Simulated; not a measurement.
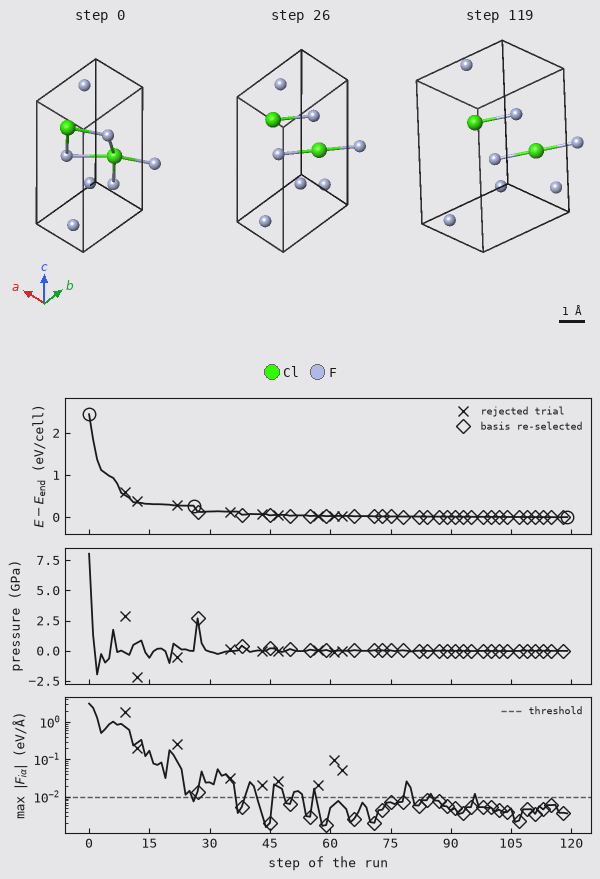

Frames of a relaxation of crystalline ClF$_{5}$ (built on the LiMg5-38 type type), marked on the history of the run. A ball-and-stick model of the cell of the calculation, reduced to other axes, seen from a free direction. Lengths and directions refer to the drawn axes.

Case: shaken.

Method: DFT, PBEsol, plane waves, PAW.

Input file:
```yaml
crystal:
  lattice:
    - [5.6950200211, -0.016549704, -0.0046128401]
    - [-0.0079078268, 1.5280209298, 4.2033636297]
    - [0.0009999669, -1.6195108948, 4.2362471465]
  atoms:
    - { symbol: Cl, position: [0.5080510298, 0.1381932943, 0.1863483009] }
    - { symbol: F, position: [0.0307233104, 0.1301802432, -0.0204127845] }
    - { symbol: F, position: [-0.0254079397, 0.6296723071, 0.7557911887] }
    - { symbol: F, position: [0.0325249993, 0.291776839, 0.4891339616] }
    - { symbol: F, position: [0.487836912, 0.8747818347, 0.7852021708] }
    - { symbol: F, position: [0.5174013504, 0.5473037022, 0.57749094] }
kpoints:
  mp_grid: { grid: [4, 6, 6] }
hamiltonian:
  xc: pbesol
scf:
  occupations: { method: fermi_dirac, width: 0.05 }
relax:
  f_tol: 0.01
  cell: {}
  max_steps: 120
```

Run as
```bash
dft run input.yaml --threads 2 --pin off --max-ram 2211MiB --backend cpu --events-out ev --progress --plain --runs-dir out
```

What happens along the run?

Answer. The relaxation stopped without meeting its thresholds, so the last structure isn't shown to be converged. F5 moves most relative to the cell: 1.48 Å roughly along [−3 1 0]. Largest moves by element: F 1.48 Å, Cl 0.44 Å. Cell: a 3.148 → 3.300 Å (+4.8 %), b 4.472 → 4.952 Å (+10.7 %), c 5.695 → 6.544 Å (+14.9 %), α 89.8° → 89.2°, β 89.7° → 83.5°, γ 70.6° → 95.5°. Volume +39.8 %. Near-neighbour distances that change, for instance: Cl1–F6 1.746 → 2.439 Å, Cl1–F5 1.985 → 1.736 Å, Cl1–F5 (another image) 2.262 → 2.441 Å, Cl1–F6 (another image) 1.827 → 1.737 Å. Near contacts open: Cl1–F6 (1.75 → 2.44 Å). Bond angles that change, for instance: F5–Cl1–F6 161.8° → 179.8°. The space group stays P1 (No. 1). The energy falls by 2.445 eV per cell of the calculation in 82 accepted moves (119 points after the start). The largest force component goes from 3.1 to 0.0036 eV/Å. The pressure goes from 8.03 to −0.01 GPa. The line search rejected the trial steps at points 9, 12, 22, 35, 43, 47, 57, 61 and more of the run, counted from 0. The SCF was repeated 28 times at an unchanged geometry on a basis and grid sized afresh for the cell, which shifted the energy by 0.145 eV per cell of the calculation at most. Energy changes below include the shifts from bases selected anew. From step 0 to 26: F2 moves most (0.77 Å), volume +13.0 %, energy −2.171 eV per cell of the calculation. From step 26 to 119: F5 moves most (1.02 Å), volume +23.7 %, energy −0.273 eV per cell of the calculation.

| step | E − E(0), meV/atom | largest force component, eV/Å | pressure, GPa | volume, Å³/atom | note |
| --- | --- | --- | --- | --- | --- |
| 0 | 0.00 | 3.0938 | 8.03 | 12.605 |  |
| 1 | -99.45 | 2.3946 | 1.31 | 13.638 |  |
| 2 | -179.05 | 1.3022 | -1.96 | 14.098 |  |
| 3 | -220.85 | 0.5055 | -0.27 | 14.062 |  |
| 4 | -232.32 | 0.6452 | -0.98 | 13.880 |  |
| 5 | -244.12 | 0.8666 | -0.63 | 13.577 |  |
| 6 | -251.99 | 1.0212 | 1.74 | 13.283 |  |
| 7 | -274.25 | 0.8393 | -0.11 | 13.643 |  |
| 8 | -311.37 | 0.8909 | 0.02 | 14.054 |  |
| 9 | -307.93 | 1.7996 | 2.90 | 14.285 | rejected |
| 10 | -330.92 | 0.6088 | -0.34 | 14.184 |  |
| 16 | -356.23 | 0.0776 | -0.05 | 14.180 |  |
| 21 | -360.63 | 0.1319 | 0.59 | 14.179 |  |
| 27 | -386.03 | 0.0138 | 2.69 | 14.244 | same geometry, new basis |
| 33 | -384.86 | 0.0364 | -0.17 | 15.555 |  |
| 39 | -397.13 | 0.0119 | 0.18 | 15.794 |  |
| 44 | -395.60 | 0.0015 | 0.00 | 16.109 |  |
| 50 | -401.97 | 0.0064 | 0.15 | 16.562 | same geometry, new basis |
| 56 | -402.15 | 0.0166 | 0.04 | 17.128 |  |
| 62 | -402.65 | 0.0078 | 0.02 | 17.418 |  |
| 67 | -403.71 | 0.0039 | 0.02 | 17.485 |  |
| 73 | -404.61 | 0.0046 | 0.03 | 17.661 | same geometry, new basis |
| 79 | -405.01 | 0.0259 | 0.01 | 17.840 |  |
| 85 | -405.19 | 0.0121 | -0.02 | 17.952 |  |
| 90 | -405.59 | 0.0043 | -0.01 | 17.983 |  |
| 96 | -406.15 | 0.0120 | -0.02 | 17.960 |  |
| 102 | -406.42 | 0.0045 | -0.02 | 17.936 | same geometry, new basis |
| 108 | -407.10 | 0.0046 | 0.02 | 17.832 |  |
| 113 | -407.19 | 0.0046 | 0.00 | 17.738 | same geometry, new basis |
| 119 | -407.45 | 0.0036 | -0.01 | 17.624 |  |

Limits of the set-up: without a dispersion correction the spacing of layers or molecules that only dispersion holds together is unreliable.

The PBEsol relaxation behind this (6 atoms in its input) lasted 20 min of wall time on 2 threads of Arm Neoverse V1, with a peak memory of 0.49 GiB. The host was shared, so the time is rough. The program was a development build.
